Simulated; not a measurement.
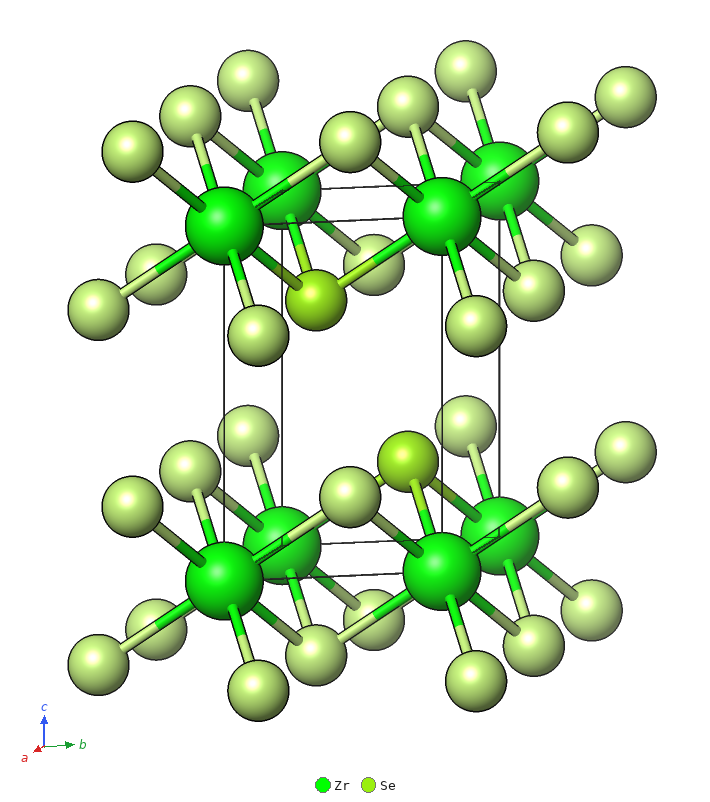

Shown here is a ball-and-stick view of the crystal, taken slightly off an axis. The conventional unit cell is drawn as a box. The bonded neighbours beyond the faces are included, in fainter colours.

ZrSe₂, cadmium iodide (CdI₂, 1T) type, space group P-3m1 (No. 164), a = 3.845 Å, b = 3.845 Å, c = 6.134 Å, α = 90.00°, β = 90.00°, γ = 120.00°. Starting structure: a structure type filled with these elements by a generator (whether the compound takes this form wasn't checked). The cell was then strained or its atoms displaced on purpose. A calculation with the program used it as input.

This one geometry was computed with an electronic-structure code (DFT, plane waves, PAW) at three levels of theory: r2SCAN, HSE06 and PBE.

**How does the band gap change with the level of theory?**

PBE: a gap of 0.35 eV, indirect; r2SCAN: a gap of 0.65 eV, indirect; HSE06: a gap of 1.00 eV, indirect.

**Collect the results in a table.**

| level | cutoff (eV) | k-mesh of the run's cell | gap (eV) | pressure (GPa) |
| --- | --- | --- | --- | --- |
| r2SCAN | 500 | 12×12×4 | 0.65 | -0.4 |
| HSE06 | 420 | 6×6×4 | 1.00 | -1.0 |
| PBE | 420 | 12×12×4 | 0.35 | 0.2 |

Gaps are taken on the k-mesh, the band path or extra points of each run.

Wall time of the runs with 3 atoms in the input: PBE single point, 7.3 s; r2SCAN single point, 14 s; HSE06 single point, 4.2 min. They ran on 4 threads of Intel Xeon at 2.5 GHz (Skylake/Cascade Lake). This isn't a like-for-like benchmark. The hosts were shared with other jobs. The program was a development build.
